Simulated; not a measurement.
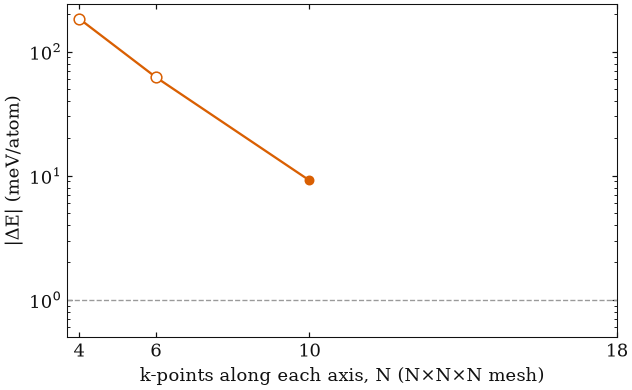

One cell, run at 4 values of the k-point mesh.
I (Pm-3m, 1 atom in the cell); DFT, PBE, all-electron LAPW, scalar-relativistic; cutoff 142.08 eV, Fermi–Dirac smearing of 0.05 eV.
ΔE is the free energy less its value at the densest setting, 18×18×18.
Dashed lines or grey bands mark the tolerance: 1 meV/atom.
On logarithmic panels, open markers lie below the reference value and filled ones above.

From which setting is the free energy converged to 1 meV/atom?

The free energy at the last setting but one, 10×10×10, is still more than 1 meV/atom from the densest setting's value, so the scan doesn't show it converged. It is off by 180 meV/atom at 4×4×4, 62 meV/atom at 6×6×6 and 9.2 meV/atom at 10×10×10.

Timing: 4 timed runs behind this needed 1.6 to 16 s of wall time each, on one thread of Arm Neoverse V1. The hosts were shared, and the program was a development build.
